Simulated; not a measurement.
# Single-point calculation, with input and output: Th$_{2}$N$_{3}$

- system: Th$_{2}$N$_{3}$ (slab, 10 atoms in the cell)
- method: DFT, PBE, plane waves, PAW, no spin polarisation

Some settings of this run were made unusual or wrong on purpose. Figures and captions count atoms from 1; the log counts them from 0 in places.

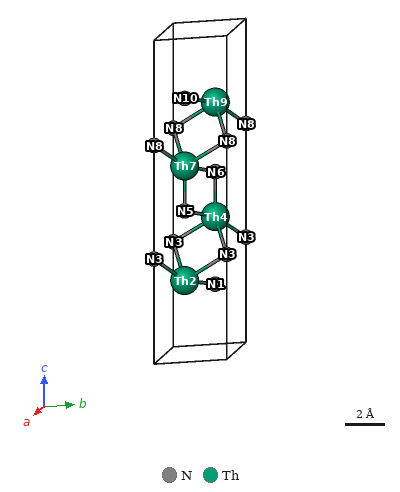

*The structure (ball-and-stick view of the cell of the calculation, with the vacuum cut short, seen slightly off an axis; atoms are numbered from 1 in the order of the input).*

Near neighbours in the crystal (not all of them lie inside the picture): N has 3 Th at 2.33 Å; Th has 6 N at 2.33 to 2.74 Å; N has 6 Th at 2.71 to 2.74 Å; Th has 7 N at 2.36 to 2.71 Å; N has 4 Th at 2.36 to 2.41 Å.

**Input**
```yaml
crystal:
  lattice:
    - [3.9148184088, 0.0, 0.0]
    - [-1.9574092044, 3.3903321932, 0.0]
    - [0.0, 0.0, 25.5565717144]
  atoms:
    - { symbol: "N", position: [0.3333333333, 0.6666666667, 0.2977211635] }
    - { symbol: Th, position: [0.6666666667, 0.3333333333, 0.3206483566] }
    - { symbol: "N", position: [0.0, 0.0, 0.3809885433] }
    - { symbol: Th, position: [0.3333333333, 0.6666666667, 0.4392959529] }
    - { symbol: "N", position: [0.6666666667, 0.3333333333, 0.4665030587] }
    - { symbol: "N", position: [0.3333333333, 0.6666666667, 0.5334969065] }
    - { symbol: Th, position: [0.6666666667, 0.3333333333, 0.5607040033] }
    - { symbol: "N", position: [0.0, 0.0, 0.619011466] }
    - { symbol: Th, position: [0.3333333333, 0.6666666667, 0.6793516722] }
    - { symbol: "N", position: [0.6666666667, 0.3333333333, 0.7022788769] }
basis:
  ecutwfc: 420
kpoints:
  mp_grid: { grid: [9, 9, 1] }
hamiltonian:
  xc: pbe
scf:
  occupations: { method: gaussian, width: 0.1 }
  convergence: { dr2_threshold: 1.0e-14 }
  max_iter: 80
output:
  forces: true
  eigenvalues: true
efield:
  axis: 3
  dipole_correction: true
  ramp_width: 0.04
```

Run on 2 threads of Arm Neoverse V2, 24 GiB of memory available, shared host.

Run as:
```bash
dft run input.yaml --threads 2 --pin off --max-ram 5632MiB --backend cpu --events-out ev --progress --plain --runs-dir out
```

**Log**
```
Engine: dft, aarch64-unknown-linux-gnu
Pseudopotentials: kind: paw
Pseudopotential: N, paw, valence charge 5, recommended cutoff 420 eV (normal), N.paw
Pseudopotential: Th, paw, valence charge 12, recommended cutoff 420 eV (normal), Th.paw
Functional definition: PBE
  parameter kappa = 0.804
  parameter beta = 0.06672455060314922
  exchange = pbe_x(kappa = kappa, mu = beta*pi^2/3)
  correlation = pbe_c(beta = beta)
Crystal: 10 atoms, lattice volume = 339.200 Å³
Basis set: ecut = 420 eV, 6721 PW (Γ), exchange–correlation on 54×54×360 points (8 copies of the dense FFT grid, shifted against one another)
Bands: 49, of which v1, the nominal top of the filled ones, is band 39 counted from 1 (38 counted from 0)
Symmetry: 6 space group operations
k-points: 12 of 81 (time reversal used)
Non-local potential: N, projectors of the file, l = 0: 2, l = 1: 2, l = 2: 1
Non-local potential: Th, projectors of the file, l = 0: 3, l = 1: 2, l = 2: 2, l = 3: 3
PAW form: soft (Blöchl's): semilocal exchange-correlation on the pseudo side does not see the compensation charge
PAW one-centre angular grid: N, 110 points (default); XC on 64 Gauss nodes
PAW one-centre angular grid: Th, 590 points (default); XC on 64 Gauss nodes
Initial density: superposition of atomic densities (neutral atoms: chi_scale 0, normalization atom), corrected by the library's trained network
Initial wavefunctions: pseudopotential atomic-orbital guess
Functional: x = pbe(κ = 0.804, μ = 0.2195149727645171), c = pbe(β = 0.06672455060314922)
SCF iter   1: F=—  HF=-55250.332175 eV  |F-HF|=—  |Δ(HF+E_count)|=         —  Δρ=8.57e-3  dr2=1.10e0  ethr=1.77e-3  p=-0.000 e·Å  D=-5.43e-8 V/Å  ΔV_dip=0.00 eV  dr2_dipole=3.78e-9  V_vac-E_F(+/−)=4.18/4.18 eV  ⟨swp⟩=7.1  Hψ=2808  notcnv=0  defer=19
efield: sawtooth ramp at fractional position 0.9800 (placed from the atoms, in the widest stretch of the axis that holds none; the zero of the levels goes with the place), width 0.0400; the density the first Hamiltonian is built on has a dipole p = -0.000 e·Å; the dipole correction subtracts the counter field D = -5.43e-8 V/Å, which shifts the + side's vacuum level by +0.00 eV against the − side's; the planar-averaged density in the ramp window peaks in size at 2.7e-5 e/Å³
preconditioner: auto → LDOS  [metal: Δε(μ)=0.043 eV  Ē_g=11.227 eV  σ=0.100 eV  W_gap=0.24  n_scr=70 (ndim 8)  ℏωp=16.9 eV  f_vac=0.478  D(μ)=11.46/eV (n_scr^D=98)  β→1.0]
SCF iter   2: F=—  HF=-55250.289263 eV  |F-HF|=—  |Δ(HF+E_count)|=   4.29e-2  Δρ=3.19e-3  dr2=1.13e-1  ethr=1.41e-3  p=0.000 e·Å  D=1.42e-5 V/Å  ΔV_dip=-0.00 eV  dr2_dipole=2.20e-7  V_vac-E_F(+/−)=4.71/4.71 eV  ⟨swp⟩=2.0  Hψ=759  notcnv=0  defer=32
SCF iter   3: F=—  HF=-55250.293895 eV  |F-HF|=—  |Δ(HF+E_count)|=   4.63e-3  Δρ=1.17e-3  dr2=1.58e-2  ethr=1.44e-4  p=0.000 e·Å  D=4.65e-6 V/Å  ΔV_dip=-0.00 eV  dr2_dipole=3.80e-8  V_vac-E_F(+/−)=4.79/4.79 eV  ⟨swp⟩=1.8  Hψ=595  notcnv=0  defer=34
SCF iter   4: F=—  HF=-55250.294241 eV  |F-HF|=—  |Δ(HF+E_count)|=   3.46e-4  Δρ=2.52e-4  dr2=4.02e-4  ethr=2.03e-5  p=0.000 e·Å  D=1.30e-6 V/Å  ΔV_dip=-0.00 eV  dr2_dipole=9.93e-12  V_vac-E_F(+/−)=4.83/4.83 eV  ⟨swp⟩=2.1  Hψ=817  notcnv=0  defer=34
SCF iter   5: F=—  HF=-55250.294341 eV  |F-HF|=—  |Δ(HF+E_count)|=   1.00e-4  Δρ=1.29e-4  dr2=1.25e-4  ethr=5.16e-7  p=0.000 e·Å  D=8.08e-7 V/Å  ΔV_dip=-0.00 eV  dr2_dipole=2.70e-10  V_vac-E_F(+/−)=4.82/4.82 eV  ⟨swp⟩=2.4  Hψ=989  notcnv=0  defer=34
SCF iter   6: F=—  HF=-55250.294341 eV  |F-HF|=—  |Δ(HF+E_count)|=   7.97e-7  Δρ=7.68e-5  dr2=4.11e-5  ethr=1.60e-7  p=0.000 e·Å  D=4.44e-7 V/Å  ΔV_dip=-0.00 eV  dr2_dipole=1.14e-11  V_vac-E_F(+/−)=4.82/4.82 eV  ⟨swp⟩=1.3  Hψ=657  notcnv=0  defer=34
SCF iter   7: F=—  HF=-55250.294299 eV  |F-HF|=—  |Δ(HF+E_count)|=   4.16e-5  Δρ=3.31e-5  dr2=9.68e-6  ethr=5.26e-8  p=0.000 e·Å  D=2.93e-8 V/Å  ΔV_dip=-0.00 eV  dr2_dipole=1.03e-11  V_vac-E_F(+/−)=4.82/4.82 eV  ⟨swp⟩=1.5  Hψ=613  notcnv=0  defer=34
SCF iter   8: F=—  HF=-55250.294294 eV  |F-HF|=—  |Δ(HF+E_count)|=   5.14e-6  Δρ=7.29e-6  dr2=2.64e-7  ethr=1.24e-8  p=-0.000 e·Å  D=-1.20e-7 V/Å  ΔV_dip=0.00 eV  dr2_dipole=5.59e-12  V_vac-E_F(+/−)=4.82/4.82 eV  ⟨swp⟩=2.3  Hψ=771  notcnv=0  defer=34
SCF iter   9: F=—  HF=-55250.294365 eV  |F-HF|=—  |Δ(HF+E_count)|=   7.14e-5  Δρ=2.08e-6  dr2=2.82e-8  ethr=3.38e-10  p=-0.000 e·Å  D=-7.98e-8 V/Å  ΔV_dip=0.00 eV  dr2_dipole=4.85e-12  V_vac-E_F(+/−)=4.82/4.82 eV  ⟨swp⟩=2.1  Hψ=1007  notcnv=0  defer=34
SCF iter  10: F=—  HF=-55250.294365 eV  |F-HF|=—  |Δ(HF+E_count)|=   1.77e-8  Δρ=9.93e-7  dr2=5.61e-9  ethr=3.62e-11  p=-0.000 e·Å  D=-7.44e-8 V/Å  ΔV_dip=0.00 eV  dr2_dipole=2.18e-13  V_vac-E_F(+/−)=4.82/4.82 eV  ⟨swp⟩=2.0  Hψ=968  notcnv=0  defer=34
SCF iter  11: F=—  HF=-55250.294365 eV  |F-HF|=—  |Δ(HF+E_count)|=   3.73e-9  Δρ=3.53e-7  dr2=8.46e-10  ethr=7.19e-12  p=-0.000 e·Å  D=-6.85e-8 V/Å  ΔV_dip=0.00 eV  dr2_dipole=2.93e-14  V_vac-E_F(+/−)=4.82/4.82 eV  ⟨swp⟩=2.0  Hψ=980  notcnv=0  defer=34
SCF iter  12: F=—  HF=-55250.294365 eV  |F-HF|=—  |Δ(HF+E_count)|=  3.20e-10  Δρ=9.82e-8  dr2=5.38e-11  ethr=1.09e-12  p=-0.000 e·Å  D=-6.36e-8 V/Å  ΔV_dip=0.00 eV  dr2_dipole=8.18e-15  V_vac-E_F(+/−)=4.82/4.82 eV  ⟨swp⟩=2.2  Hψ=913  notcnv=0  defer=34
SCF iter  13: F=—  HF=-55250.294365 eV  |F-HF|=—  |Δ(HF+E_count)|=  8.73e-11  Δρ=2.75e-8  dr2=3.40e-12  ethr=6.90e-14 (applied; sched 1.00e-12)  p=-0.000 e·Å  D=-6.42e-8 V/Å  ΔV_dip=0.00 eV  dr2_dipole=9.89e-17  V_vac-E_F(+/−)=4.82/4.82 eV  ⟨swp⟩=2.0  Hψ=975  notcnv=0  defer=34
SCF iter  14: F=—  HF=-55250.294365 eV  |F-HF|=—  |Δ(HF+E_count)|=  1.46e-11  Δρ=7.87e-9  dr2=5.32e-13  ethr=4.36e-15 (applied; sched 1.00e-12)  p=-0.000 e·Å  D=-6.38e-8 V/Å  ΔV_dip=0.00 eV  dr2_dipole=4.73e-16  V_vac-E_F(+/−)=4.82/4.82 eV  ⟨swp⟩=3.1  Hψ=1419  notcnv=0  defer=34
SCF iter  15: F=—  HF=-55250.294365 eV  |F-HF|=—  |Δ(HF+E_count)|=  2.18e-11  Δρ=2.32e-9  dr2=3.50e-14  ethr=6.82e-16 (applied; sched 1.00e-12)  p=-0.000 e·Å  D=-6.40e-8 V/Å  ΔV_dip=0.00 eV  dr2_dipole=4.02e-17  V_vac-E_F(+/−)=4.82/4.82 eV  ⟨swp⟩=3.2  Hψ=1208  notcnv=0  defer=34
SCF iter  16: F=-55250.294365 eV  HF=-55250.294365 eV  |F-HF|=7.28e-12  |Δ(HF+E_count)|=  1.46e-11  Δρ=6.74e-10  dr2=4.83e-15  ethr=1.00e-12  p=-0.000 e·Å  D=-6.40e-8 V/Å  ΔV_dip=0.00 eV  dr2_dipole=1.02e-18  V_vac-E_F(+/−)=4.82/4.82 eV  ⟨swp⟩=19.9  Hψ=2539  notcnv=0
SCF 1 converged in 16 iterations: F = -55250.294365 eV  dr2 = 4.83e-15
  greatest PAW one-centre occupation: 0.979 electrons in one spin orbital (limit 2), on the Th atom at site 6 (counted from 0), in its partial waves of l = 0
```

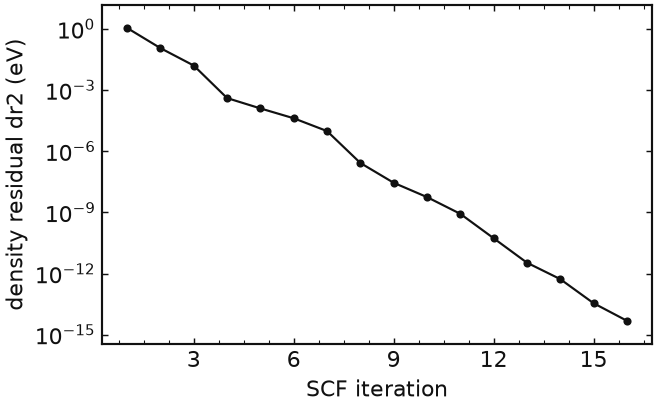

*Convergence of the self-consistent field: density residual dr2 against the SCF iteration.*

The residual falls at every step.

```
SCF converged after 16 iterations
Free energy (F): -55250.294365 eV
Harris-Foulkes:  -55250.294365 eV  (|F-HF|=7.28e-12)
Internal energy: -55250.229382 eV  (E = F + TS)
E sigma→0 (E₀):  -55250.261874 eV
Entropy (-TS):   -0.064983 eV (-6.498 meV/atom)
Fermi energy:    3.797251 eV
Dipole field:    D = -0.000000 V/Å  (p = -0.000000 e·Å, saw-weighted, corrected)
Work function:   Φ+ = 4.8153 eV   Φ− = 4.8153 eV
Levels:          The Fermi level and band energies are counted from a zero that moves with the ramp; work functions are not
--- Per-component energies (eV) ---
  E_band       = -564.798230
  E_kinetic    = 1679.366790
  E_local      = -51490.420897  (includes V_loc(G=0)·N_el)
  E_nonlocal   = 912.666411
  E_hartree    = 24899.896521
  E_xc         = -1915.831203
  E_vxc        = -1167.567996  (∫ρ·V_xc dr)
  E_paw        = -48956.513728  (= ΣΔE_a)
  E_vpaw       = -298.636109  (= ΣTr[D̂ρ^β])
  E_aug_tail   = 0.000539  (compensation charges beyond the density's cutoff)
  E_efield     = 0.000000  (sawtooth field / dipole correction)
  E_vefield    = -0.000000  (∫n·V_field dr)
  E_ewald      = 19620.606184
  E_smearing   = -0.064983  (= −TS)
  E_closure    = 0.000000  (closes the sum)
  Σ components = -55250.294365   (vs F -55250.294365, Δ=0.00e0)
--- Forces (eV/Å), atoms counted from 1 ---
  atom   1  N      0.00000000    -0.00000000    -0.00691964
  atom   2  Th    -0.00000000    -0.00000000     0.01263830
  atom   3  N      0.00000000     0.00000000    -0.00270334
  atom   4  Th    -0.00000000     0.00000000    -0.01663075
  atom   5  N      0.00000000     0.00000000     0.01964589
  atom   6  N      0.00000000    -0.00000000    -0.01964547
  atom   7  Th     0.00000000    -0.00000000     0.01663741
  atom   8  N      0.00000000    -0.00000000     0.00270247
  atom   9  Th     0.00000000     0.00000000    -0.01264365
  atom  10  N     -0.00000000     0.00000000     0.00691878
  max |Σ_I F_I| component: 2.70e-9 eV/Å
--- Band table (eV; the first three rows and the last of 12) ---
  k-point 0: bands = ["-33.7208", "-33.7201", "-33.4448", "-33.3751", "-13.3274", "-12.5872", "-12.2232", "-11.4308", "-11.4308", "-11.4226", "-11.4226", "-11.3380", "-11.2728", "-11.2728", "-11.1009", "-11.1009", "-8.7408", "-8.6100", "-8.2470", "-7.6556", "-6.9153", "-6.3646", "0.6561", "0.6561", "0.8811", "0.9122", "0.9122", "1.5261", "1.5261", "1.5278", "1.6647", "1.6647", "2.1941", "2.8229", "2.9989", "3.3634", "3.3807", "3.3807", "3.4497", "3.4497", "6.6367", "6.7670", "6.8996", "6.9972", "6.9972", "7.0949", "7.0949", "7.4495", "7.7383"]
  k-point 1: bands = ["-33.7126", "-33.7120", "-33.4353", "-33.3692", "-13.2845", "-12.5656", "-12.2915", "-11.8580", "-11.7639", "-11.6248", "-11.4793", "-11.4659", "-11.3088", "-11.3055", "-11.2146", "-11.1287", "-8.2689", "-8.2271", "-7.9159", "-7.4564", "-7.0240", "-6.5040", "0.7917", "0.8204", "0.8648", "1.0680", "1.0865", "1.1569", "1.4438", "1.6587", "1.8436", "2.1508", "2.4108", "2.5215", "2.9810", "3.1423", "3.2800", "3.2878", "3.4515", "3.7064", "6.5864", "6.7371", "6.9479", "7.0959", "7.1908", "7.2049", "7.3460", "7.6006", "7.7975"]
  k-point 2: bands = ["-33.6916", "-33.6912", "-33.4108", "-33.3549", "-13.2367", "-12.6875", "-12.5576", "-12.4733", "-12.3522", "-12.0346", "-11.5965", "-11.5716", "-11.4998", "-11.3980", "-11.2340", "-11.2010", "-7.9109", "-7.4578", "-7.3374", "-7.1190", "-6.9809", "-6.5920", "0.6905", "0.9115", "1.1077", "1.2997", "1.5295", "1.6297", "1.6714", "1.8664", "2.0011", "2.2188", "2.3005", "2.5255", "2.8039", "3.2105", "3.3857", "3.4242", "3.5184", "3.7926", "6.4652", "6.8103", "7.1201", "7.3381", "7.4037", "7.4620", "7.7090", "7.7716", "7.8545"]
  k-point 11: bands = ["-33.6408", "-33.6408", "-33.3356", "-33.3356", "-13.3638", "-13.3638", "-13.1967", "-13.1967", "-12.6247", "-12.5370", "-12.0575", "-11.8744", "-11.8744", "-11.8634", "-11.5003", "-11.5003", "-7.3327", "-7.2639", "-6.3904", "-6.3904", "-6.0118", "-6.0118", "0.9756", "0.9756", "1.6804", "1.6805", "1.7475", "2.2908", "2.2908", "2.3703", "2.3703", "2.7143", "2.8219", "3.1227", "3.1227", "3.5989", "3.5989", "3.6702", "3.7405", "4.1290", "6.6512", "7.0855", "7.2113", "7.2539", "7.2539", "7.6397", "7.6397", "7.6505", "7.7044"]
```

**What the run reported**

| quantity | value |
| --- | --- |
| outcome | converged |
| electrons treated | 78 |
| free energy | −55250.2944 eV |
| Fermi energy | 3.797 eV |
| gap on the k-point mesh | none (metallic) |
| largest force (length of the vector) | 0.020 eV/Å |
| wall time | 14 s (CPU time 27 s) |
| peak memory | 0.62 GiB |

This input holds a deliberate fault: an extremely tight threshold (`scf.convergence.dr2_threshold`). The threshold was met all the same, at the cost of more iterations.
